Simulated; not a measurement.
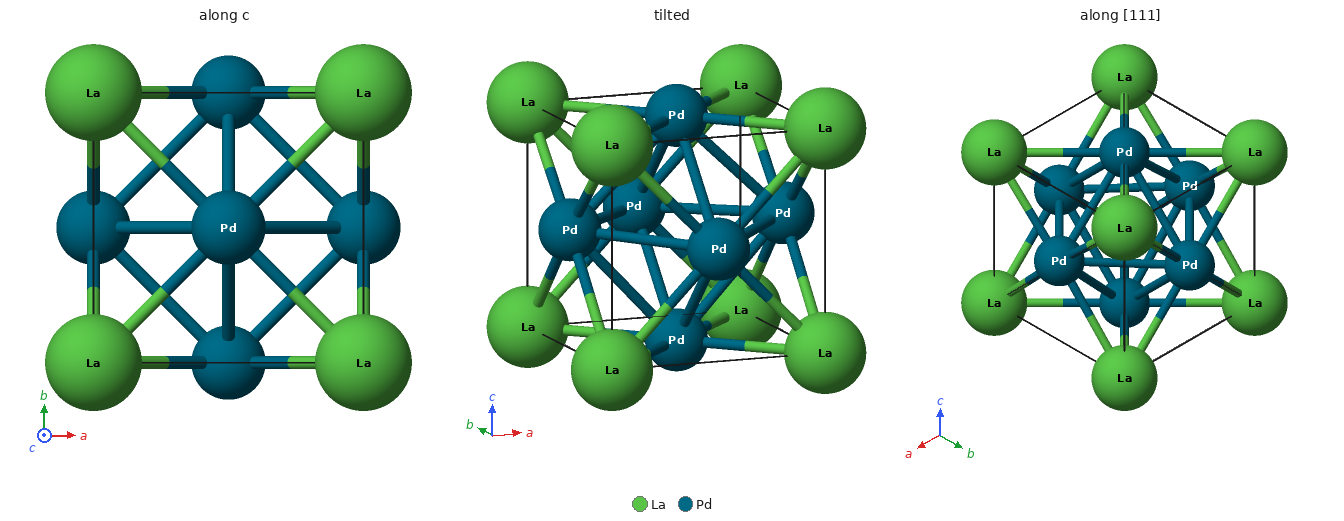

Ball-and-stick drawing of the structure, looking along the c axis, slightly off an axis and along [111]. The frame is the conventional unit cell; atoms at its boundary are shown with their periodic copies.

Cell constants: a = 4.230 Å, b = 4.230 Å, c = 4.230 Å, α = 90.00°, β = 90.00°, γ = 90.00°.

> What ratio of elements does the structure have?

LaPd$_{3}$. The cell holds 1 La, 3 Pd, counting shared atoms by their share.

> State the space group and its number.

Pmm2 (No. 25), with La on 1a, Pd on 1b, Pd on 1d and Pd on 1c.

> Describe the bonded network.

The bonds build a three-dimensional framework.

It derives from a structure type known for this compound. The cell was then strained or its atoms displaced on purpose. A calculation with the program used it as input.

The PBE single point behind this (4 atoms in its input) took 27 s (wall time) on 2 threads of Arm Neoverse N1. The host was shared, and the program was a development build.
